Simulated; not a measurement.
Geometry relaxation of LaCuSeO (part 2 of 2)

Continued. System: LaCuSeO (8 atoms in the cell). Method: DFT, PBE, plane waves, PAW, no spin polarisation; cutoff 420 eV, 6×6×4 k-mesh, Gaussian smearing of 0.02 eV. The structure was built on a prototype by a generator; it need not be a known phase.

Geometry of the input (Å; fractional positions):
```
4.0720  0.0000  0.0000
0.0000  4.0720  0.0000
0.0000  0.0000  8.8330
La 0.5000  0.0000  0.1400
La 0.0000  0.5000  0.8600
Cu 0.0000  0.0000  0.5000
Cu 0.5000  0.5000  0.5000
O  0.0000  0.0000  0.0000
O  0.5000  0.5000  0.0000
Se 0.5000  0.0000  0.6688
Se 0.0000  0.5000  0.3312
```

### The program's output, continued
```
relax step   5: F+E_penalty+E_count = -37834.66484868 eV  Δ(F+E_penalty+E_count) = +2.337e-5 eV  max|allowed force component| = 7.582e-4 eV/Å  Δτ_max = 0.0009 Å  P = +0.002 GPa  Ω = 146.990 Å³  energy of the carried Pulay correction = -6.014e-4 eV  (7 SCF iters, accepted)
Initial wavefunctions: pseudopotential atomic-orbital guess (no wavefunctions were taken with the density)
iter 1 solved again at ethr=3.34e-7 eV; its pass at ethr=3.10e-3 eV (dr2=3.48e-4 eV) is discarded
SCF iter   1: F=—  HF=-37834.665099 eV  |F-HF|=—  |Δ(HF+E_count)|=         —  Δρ=1.75e-4  dr2=1.01e-6  ethr=3.34e-7  ⟨swp⟩=3.5  Hψ=12370  notcnv=0
preconditioner: auto → Resta (q_TF=auto, 2.575 Å⁻¹)  ε∞=7.6  [insulator: Δε(μ)=1.503 eV  Ē_g=9.549 eV  σ=0.020 eV  W_gap=1.00  n_scr=38 (ndim 8)  ℏωp=24.5 eV  f_vac=0.001  D(μ)=0.00/eV (n_scr^D=0)  ε∞_Penn≈7.6]
SCF iter   2: F=—  HF=-37834.665344 eV  |F-HF|=—  |Δ(HF+E_count)|=   2.45e-4  Δρ=8.86e-5  dr2=2.84e-7  ethr=9.67e-10  ⟨swp⟩=2.7  Hψ=3327  notcnv=0
SCF iter   3: F=—  HF=-37834.665464 eV  |F-HF|=—  |Δ(HF+E_count)|=   1.20e-4  Δρ=1.39e-5  dr2=1.38e-7  ethr=2.73e-10  ⟨swp⟩=2.0  Hψ=2907  notcnv=0
SCF iter   4: F=—  HF=-37834.665465 eV  |F-HF|=—  |Δ(HF+E_count)|=   1.03e-6  Δρ=3.53e-6  dr2=1.03e-8  ethr=1.33e-10  ⟨swp⟩=2.0  Hψ=2884  notcnv=0
SCF iter   5: F=-37834.665465 eV  HF=-37834.665465 eV  |F-HF|=4.51e-10  |Δ(HF+E_count)|=   1.44e-8  Δρ=4.97e-7  dr2=2.41e-10  ethr=1.00e-12  ⟨swp⟩=4.5  Hψ=8612  notcnv=0
SCF 6 converged in 5 iterations: F = -37834.665465 eV  dr2 = 2.41e-10
relax step   6: F+E_penalty+E_count = -37834.66546500 eV  Δ(F+E_penalty+E_count) = -6.163e-4 eV  max|allowed force component| = 7.714e-4 eV/Å  Δτ_max = 0.0000 Å  P = +0.007 GPa  Ω = 146.990 Å³  stress off target by 1.25e-2 GPa  SCF on the basis re-selected at this cell (its energy is not comparable with the rows above)  (5 SCF iters)
```

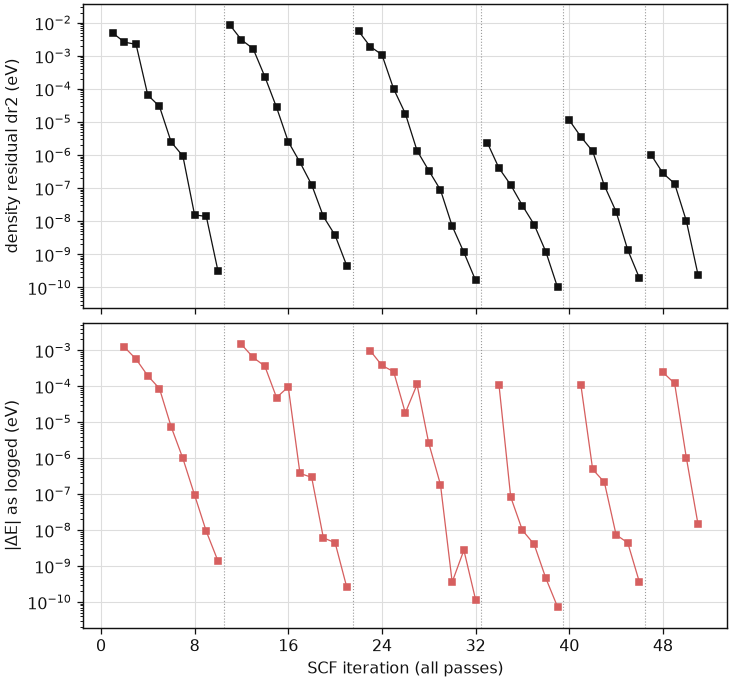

**Figure 1.** Convergence of the self-consistent field: density residual dr2 and size of the energy change against the SCF iteration. The dotted lines part the SCF passes of the relaxation: geometry steps, rejected trials and re-solves on a re-selected basis. The 6 passes take 5 to 11 iterations each, 51 in all.

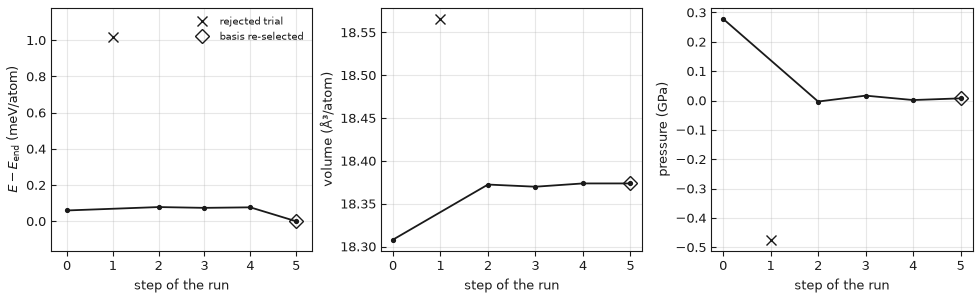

**Figure 2.** Progress of the relaxation, step by step (the first geometry is step 0 here and step 1 in the log). Over 4 geometry steps the energy rises by next to nothing (0.0 meV per atom). The largest force component goes from 0.0097 to 0.00077 eV/Å. The pressure goes from 0.28 to 0.01 GPa. The line search rejected the trial step at point 1 (counted from 0) and went back. No atom moves by more than 0.005 Å relative to the cell. A last SCF at the same geometry on a re-selected plane-wave basis shifts the energy by −0.1 meV per atom.

```
basis re-selected at this cell: Δ(F+E_penalty+E_count) = -6.163e-4 eV, ΔP = +0.006 GPa vs the last step (what re-selecting the basis moved, of the pressure what is left beyond the Pulay correction that the steps carried, after the strain that the cell walked since its last selection, with what the two solves' SCF thresholds leave and, on support functions, any second-order correction that the steps lacked; it is no measure of the basis error at this ecutwfc). This SCF's stress stands 1.25e-2 GPa from its target on what of the cell is left free (relax.cell.stress_tol is 5.00e-2 GPa) and its largest allowed force component is 7.71e-4 eV/Å (relax.f_tol is 5.00e-3 eV/Å): within both
SCF converged after 5 iterations
Free energy (F): -37834.665465 eV
Harris-Foulkes:  -37834.665465 eV  (|F-HF|=4.51e-10)
Internal energy: -37834.665465 eV  (E = F + TS)
E sigma→0 (E₀):  -37834.665465 eV
Fermi energy:    12.593971 eV
--- Per-component energies (eV) ---
  E_band       = -1564.352503
  E_kinetic    = 1575.322457
  E_local      = -19405.771301  (includes V_loc(G=0)·N_el)
  E_nonlocal   = -101.524920
  E_hartree    = 8989.921614
  E_xc         = -814.247155
  E_vxc        = -911.659355  (∫ρ·V_xc dr)
  E_paw        = -18317.635817  (= ΣΔE_a)
  E_vpaw       = -700.568131  (= ΣTr[D̂ρ^β])
  E_aug_tail   = 0.004176  (compensation charges beyond the density's cutoff)
  E_ewald      = -9760.734520
  E_smearing   = -0.000000  (= −TS)
  E_closure    = 0.000000  (closes the sum)
  Σ components = -37834.665465   (vs F -37834.665465, Δ=0.00e0)
--- Forces (eV/Å), atoms counted from 1 ---
  atom   1  La     0.00000000     0.00000000     0.00039268
  atom   2  La     0.00000000     0.00000000    -0.00039268
  atom   3  Cu     0.00000000     0.00000000     0.00000000
  atom   4  Cu     0.00000000     0.00000000     0.00000000
  atom   5  O      0.00000000     0.00000000     0.00000000
  atom   6  O      0.00000000     0.00000000     0.00000000
  atom   7  Se     0.00000000     0.00000000     0.00077135
  atom   8  Se     0.00000000     0.00000000    -0.00077135
  max |Σ_I F_I| component: 2.17e-19 eV/Å
--- Stress (GPa, compression-positive) ---
        0.004994       0.000000       0.000000
        0.000000       0.004994       0.000000
        0.000000       0.000000       0.012473
  P = ⅓ Tr σ = 0.0075 GPa (0.075 kbar)
--- Band table (eV; the first three rows and the last of 30) ---
  k-point 0: bands = ["-99.9808", "-99.9793", "-57.3906", "-57.3884", "-57.3843", "-57.3843", "-57.3721", "-57.3721", "-35.8272", "-35.8272", "-35.8271", "-35.8271", "-35.8247", "-35.8246", "-35.8236", "-35.8236", "-35.8236", "-35.8235", "-20.2088", "-20.0103", "-7.2465", "-5.9189", "-4.0526", "-4.0526", "-3.7944", "-3.6056", "-3.6056", "-2.7091", "-1.4193", "-1.0999", "6.5859", "6.8128", "7.4760", "7.6232", "7.6232", "7.9543", "7.9543", "8.3192", "8.6288", "8.6288", "9.0419", "9.1266", "9.1266", "9.7637", "9.8286", "10.1798", "10.3512", "10.3512", "10.5249", "11.3131", "11.8426", "11.8426", "13.3452", "13.3804", "13.9099", "13.9660", "14.5402", "14.7160", "14.7160", "14.7791", "14.7791", "14.8056", "14.8145"]
  k-point 1: bands = ["-99.9808", "-99.9793", "-57.3906", "-57.3884", "-57.3843", "-57.3843", "-57.3721", "-57.3721", "-35.8272", "-35.8272", "-35.8271", "-35.8271", "-35.8247", "-35.8246", "-35.8236", "-35.8236", "-35.8236", "-35.8235", "-20.2088", "-20.0103", "-7.2459", "-5.9189", "-4.0525", "-4.0525", "-3.8174", "-3.6056", "-3.6056", "-2.6422", "-1.5340", "-1.0280", "6.2375", "7.3077", "7.4712", "7.5904", "7.5904", "8.0518", "8.0518", "8.2255", "8.5026", "8.5026", "9.0419", "9.1941", "9.1941", "9.7821", "9.8626", "10.1797", "10.3726", "10.3726", "10.5249", "11.0759", "11.7908", "11.7908", "13.4098", "13.6295", "13.8945", "13.9514", "14.5398", "14.7547", "14.7547", "14.7904", "14.7904", "14.8076", "14.8251"]
  k-point 2: bands = ["-99.9808", "-99.9793", "-57.3906", "-57.3884", "-57.3843", "-57.3843", "-57.3721", "-57.3721", "-35.8272", "-35.8272", "-35.8271", "-35.8271", "-35.8247", "-35.8246", "-35.8236", "-35.8236", "-35.8236", "-35.8235", "-20.2088", "-20.0103", "-7.2453", "-5.9189", "-4.0525", "-4.0525", "-3.8390", "-3.6056", "-3.6056", "-2.5698", "-1.6338", "-0.9781", "6.0762", "7.4663", "7.5649", "7.5649", "7.7454", "8.0046", "8.2270", "8.2270", "8.3058", "8.3058", "9.0419", "9.2465", "9.2465", "9.8006", "9.9087", "10.1796", "10.3963", "10.3963", "10.5249", "10.8540", "11.7377", "11.7377", "13.4513", "13.8095", "13.9149", "13.9783", "14.5394", "14.7892", "14.7892", "14.8051", "14.8051", "14.8096", "14.8372"]
  k-point 29: bands = ["-99.9800", "-99.9800", "-57.3895", "-57.3895", "-57.3855", "-57.3855", "-57.3711", "-57.3711", "-35.8273", "-35.8273", "-35.8271", "-35.8271", "-35.8243", "-35.8243", "-35.8237", "-35.8237", "-35.8235", "-35.8235", "-20.0190", "-20.0190", "-7.5895", "-7.5895", "-4.0163", "-4.0163", "-3.9778", "-3.9778", "-1.9719", "-1.9719", "-1.0893", "-1.0893", "6.3485", "6.3485", "7.2250", "7.2250", "7.9649", "7.9649", "8.8005", "8.8005", "8.8648", "8.8648", "9.1288", "9.1288", "9.3525", "9.3525", "9.5676", "9.5676", "9.9769", "9.9769", "9.9885", "9.9885", "10.6541", "10.6541", "14.3143", "14.3143", "14.5565", "14.5565", "14.6937", "14.6937", "14.8168", "14.8168", "14.8771", "14.8771", "15.0419"]
--- Relaxed structure (5 steps of the walk, 4 accepted, 1 SCFs on fresh bases) ---
  F+E_penalty+E_count = -37834.66546500 eV   max|allowed force component| = 7.714e-4 eV/Å   (the final SCF, on the basis selected at the relaxed cell)
  cell:  # Å, volume = 146.9899 Å³
    - [4.0755551967115276, -5.811673504099645e-37, 0.0]
    - [-5.811673504099645e-37, 4.0755551967115276, 0.0]
    - [0.0, 0.0, 8.849399287351371]
  atoms:
    - { symbol: La, position: [0.5, -6.928198646451823e-38, 0.13976574326675456] }
    - { symbol: La, position: [-2.5634334991871742e-36, 0.5, 0.8602342567332457] }
    - { symbol: Cu, position: [2.3324935443054464e-36, 3.0022194134624557e-37, 0.5] }
    - { symbol: Cu, position: [0.5, 0.5, 0.5] }
    - { symbol: O, position: [-2.378681535281792e-36, -6.928198646451822e-38, 0.0] }
    - { symbol: O, position: [0.5, 0.5, 0.0] }
    - { symbol: Se, position: [0.5, 2.309399548817275e-38, 0.6685113254701552] }
    - { symbol: Se, position: [2.6096214901635192e-36, 0.5, 0.3314886745298449] }
```

### Trajectory as extended XYZ (Å, eV, eV/Å), 6 frames, from step=1 to step=6
```
8
Lattice="4.0720 0.0000 0.0000 0.0000 4.0720 0.0000 0.0000 0.0000 8.8330" Properties=species:S:1:pos:R:3:forces:R:3 step=1 energy=-37834.66499 pressure_GPa=0.28
La    2.0360    0.0000    1.2364    0.0000   0.0000   0.0097
La    0.0000    2.0360    7.5967    0.0000   0.0000  -0.0097
Cu    0.0000    0.0000    4.4165    0.0000   0.0000   0.0000
Cu    2.0360    2.0360    4.4165    0.0000   0.0000   0.0000
O     0.0000    0.0000    0.0000    0.0000   0.0000   0.0000
O     2.0360    2.0360    0.0000    0.0000   0.0000   0.0000
Se    2.0360    0.0000    5.9077    0.0000   0.0000  -0.0093
Se    0.0000    2.0360    2.9253    0.0000   0.0000   0.0093
8
Lattice="4.0835 0.0000 0.0000 0.0000 4.0835 0.0000 0.0000 0.0000 8.9072" Properties=species:S:1:pos:R:3:forces:R:3 step=2 energy=-37834.65733 pressure_GPa=-0.47 accepted=F
La    2.0418    0.0000    1.2320    0.0000   0.0000   0.1196
La    0.0000    2.0418    7.6752    0.0000   0.0000  -0.1196
Cu    0.0000    0.0000    4.4536    0.0000   0.0000   0.0000
Cu    2.0418    2.0418    4.4536    0.0000   0.0000   0.0000
O     0.0000    0.0000    0.0000    0.0000   0.0000   0.0000
O     2.0418    2.0418    0.0000    0.0000   0.0000   0.0000
Se    2.0418    0.0000    5.9380    0.0000   0.0000   0.1106
Se    0.0000    2.0418    2.9692    0.0000   0.0000  -0.1106
8
Lattice="4.0756 0.0000 0.0000 0.0000 4.0756 0.0000 0.0000 0.0000 8.8485" Properties=species:S:1:pos:R:3:forces:R:3 step=3 energy=-37834.66484 pressure_GPa=-0.00
La    2.0378    0.0000    1.2375    0.0000   0.0000  -0.0115
La    0.0000    2.0378    7.6109    0.0000   0.0000   0.0115
Cu    0.0000    0.0000    4.4242    0.0000   0.0000   0.0000
Cu    2.0378    2.0378    4.4242    0.0000   0.0000   0.0000
O     0.0000    0.0000    0.0000    0.0000   0.0000   0.0000
O     2.0378    2.0378    0.0000    0.0000   0.0000   0.0000
Se    2.0378    0.0000    5.9141    0.0000   0.0000   0.0101
Se    0.0000    2.0378    2.9344    0.0000   0.0000  -0.0101
8
Lattice="4.0755 0.0000 0.0000 0.0000 4.0755 0.0000 0.0000 0.0000 8.8479" Properties=species:S:1:pos:R:3:forces:R:3 step=4 energy=-37834.66487 pressure_GPa=0.02
La    2.0377    0.0000    1.2371    0.0000   0.0000  -0.0037
La    0.0000    2.0377    7.6108    0.0000   0.0000   0.0037
Cu    0.0000    0.0000    4.4239    0.0000   0.0000   0.0000
Cu    2.0377    2.0377    4.4239    0.0000   0.0000   0.0000
O     0.0000    0.0000    0.0000    0.0000   0.0000   0.0000
O     2.0377    2.0377    0.0000    0.0000   0.0000   0.0000
Se    2.0377    0.0000    5.9140    0.0000   0.0000   0.0082
Se    0.0000    2.0377    2.9339    0.0000   0.0000  -0.0082
8
Lattice="4.0756 0.0000 0.0000 0.0000 4.0756 0.0000 0.0000 0.0000 8.8494" Properties=species:S:1:pos:R:3:forces:R:3 step=5 energy=-37834.66485 pressure_GPa=0.00
La    2.0378    0.0000    1.2368    0.0000   0.0000   0.0004
La    0.0000    2.0378    7.6126    0.0000   0.0000  -0.0004
Cu    0.0000    0.0000    4.4247    0.0000   0.0000   0.0000
Cu    2.0378    2.0378    4.4247    0.0000   0.0000   0.0000
O     0.0000    0.0000    0.0000    0.0000   0.0000   0.0000
O     2.0378    2.0378    0.0000    0.0000   0.0000   0.0000
Se    2.0378    0.0000    5.9159    0.0000   0.0000   0.0008
Se    0.0000    2.0378    2.9335    0.0000   0.0000  -0.0008
8
Lattice="4.0756 0.0000 0.0000 0.0000 4.0756 0.0000 0.0000 0.0000 8.8494" Properties=species:S:1:pos:R:3:forces:R:3 step=6 energy=-37834.66546 pressure_GPa=0.01
La    2.0378    0.0000    1.2368    0.0000   0.0000   0.0004
La    0.0000    2.0378    7.6126    0.0000   0.0000  -0.0004
Cu    0.0000    0.0000    4.4247    0.0000   0.0000   0.0000
Cu    2.0378    2.0378    4.4247    0.0000   0.0000   0.0000
O     0.0000    0.0000    0.0000    0.0000   0.0000   0.0000
O     2.0378    2.0378    0.0000    0.0000   0.0000   0.0000
Se    2.0378    0.0000    5.9159    0.0000   0.0000   0.0008
Se    0.0000    2.0378    2.9335    0.0000   0.0000  -0.0008
```

Timing: the run behind this (8 atoms in its input) took 15 s of wall time on 8 threads of Intel Xeon 6975P-C (Granite Rapids), with a peak memory of 0.95 GiB. The command was `dft run input.yaml --threads 8 --pin off --max-ram 14336MiB --backend cpu --events-out ev --progress --plain --runs-dir out`. The host was shared with other jobs. The program was a development build.
